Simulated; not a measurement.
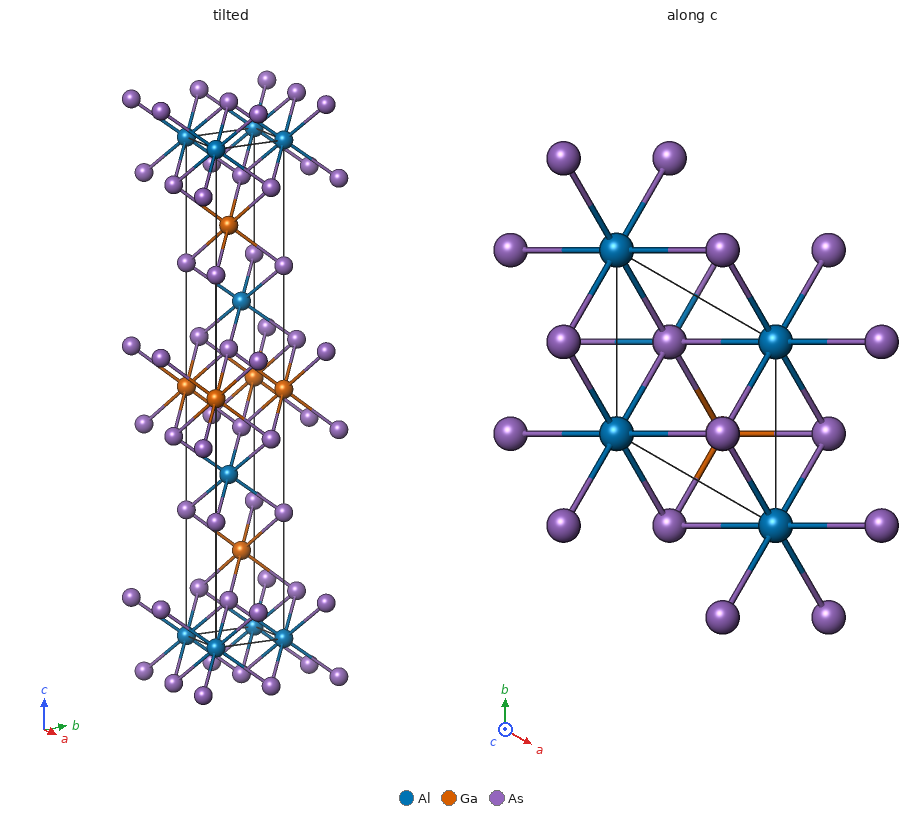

We look at a ball-and-stick model of the crystal slightly off an axis and along the c axis. The conventional unit cell is outlined; an atom on or near a face, edge or corner is repeated at each equivalent position. A few atoms beyond the faces are included.

AlGaAs$_{2}$, space group R-3m (No. 166), a = 3.717 Å, b = 3.717 Å, c = 18.707 Å, α = 90.00°, β = 90.00°, γ = 120.00°. Its origin is a structure type filled with these elements by a generator (whether the compound takes this form wasn't checked). Earlier steps of the study may have refined or changed the cell and positions. The program was used for an electronic-structure calculation on it.

This one geometry was computed with an electronic-structure code (DFT, plane waves, PAW) at three levels of theory: r2SCAN, PBE and PBE with spin-orbit coupling. It was relaxed beforehand with r2SCAN.

### Which level gives the highest pressure at this volume, and what does that say about its equilibrium volume?

Highest: PBE (2.4 GPa) and PBE with spin-orbit coupling (2.4 GPa), which points to the largest equilibrium volume. Lowest, with the smallest volume: r2SCAN (0.0 GPa). Levels within 0.5 GPa of each other can't be told apart.

### How does the band gap change with the level of theory?

All levels give a metal.

### Collect the results in a table.

| level | cutoff (eV) | k-mesh of the run's cell | gap (eV) | pressure (GPa) |
| --- | --- | --- | --- | --- |
| r2SCAN | 500 | 8×8×8 | metal | 0.0 |
| PBE | 420 | 8×8×8 | metal | 2.4 |
| PBE with spin-orbit coupling | 420 | 8×8×8 | metal | 2.4 |

Gaps are taken on the k-mesh, the band path or extra points of each run.

Time and hardware: 3 timed runs behind this (inputs of 4 atoms) took 5.6 to 28 s of wall time each, on 2 threads of Arm Neoverse V2. For example: PBE band structure, 5.6 s; r2SCAN single point, 9.2 s. Launch command: `dft run input.yaml --threads 2 --pin off --max-ram 2211MiB --backend cpu --events-out ev --progress --plain --runs-dir out`. The times give a sense of scale, and aren't a controlled comparison. The hosts were shared, so the times are rough. The program was a development build.
